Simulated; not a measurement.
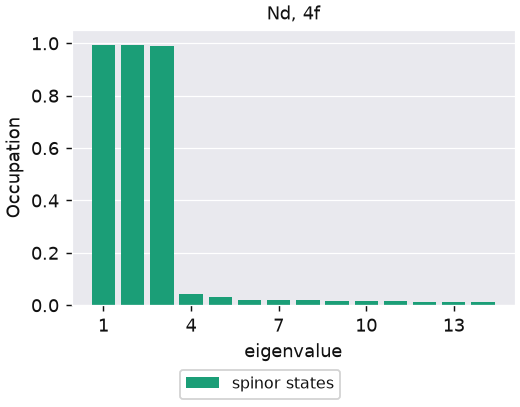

Eigenvalues of the local occupation matrix of the f shell (Löwdin-orthogonalised atomic projectors). System: Nd₂SO₂, space group P-3m1, 5 atoms in the cell, Ce2O2S type. DFT PBEsol+U, non-collinear, scalar-relativistic, plane waves, PAW, Ueff = 3 eV on Nd atom 1 f; Ueff = 3 eV on Nd atom 2 f, 6×6×3 k mesh, Gaussian smearing of 0.05 eV.

Counting eigenvalues over 0.6 as filled, Nd has 3 filled f states (f³); the eigenvalues sum to 3.2. The small eigenvalues come from mixing with neighbours' orbitals.

The run is magnetic, with a net spin moment of 3.0 μB a cell, so time reversal doesn't pair the spinor levels. The run may have settled in a state above the lowest, so this need not be the ground state. Start of the run: canted directions free. Such runs often end in metastable states, so this need not be the lowest one.

Time and hardware: the run behind this (5 atoms in its input) needed 30 s of wall time on 4 threads of AMD EPYC 9R45 (Zen 5), with a peak memory of 1.8 GiB. The host was shared, so the time is rough. The program was a development build.
